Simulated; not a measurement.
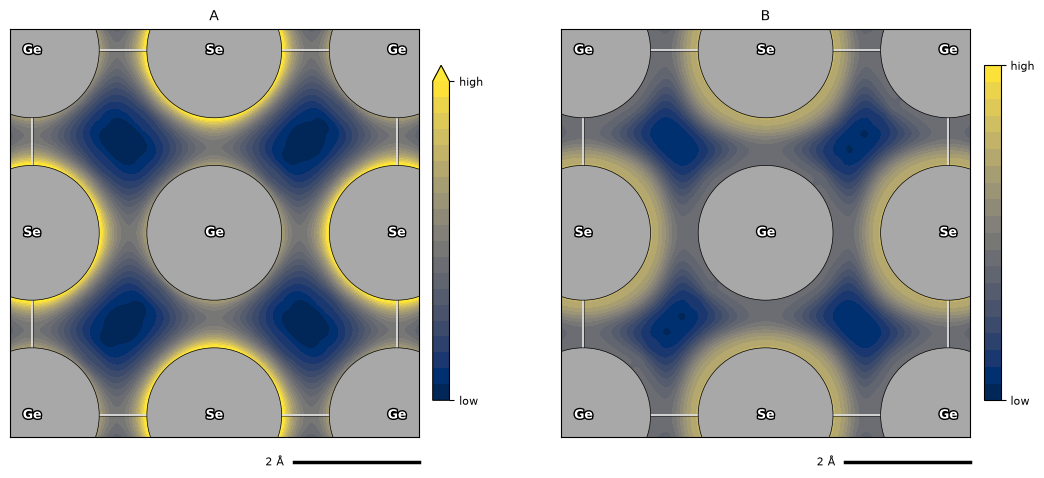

GeSe: 2 fields on the (001) plane of the conventional cell, with unlabelled colour scales. Grey discs cover the atomic cores.

Space group Fm-3m; started from the rocksalt prototype, which need not be the ambient phase; changed on purpose from its base cell (hydrostatic strain +4.0%); computed pressure about −6 GPa in this cell.

Computed with DFT, r2SCAN, plane waves, PAW.

Which field does each panel show? The fields are: electron localisation function and valence pseudo-density.

Answer. Panel A: valence pseudo-density. Panel B: electron localisation function. From the grid: Ge–Se (2.92 Å): the density is about 0.24 e/Å³ at the midpoint; the ELF is about 0.45 at the midpoint.

The r2SCAN single point behind this (2 atoms in its input) needed 1.9 s of wall time on 2 threads of AMD EPYC 7R13 (Zen 3), with a peak memory of 0.62 GiB. The host was shared, and the program was a development build.
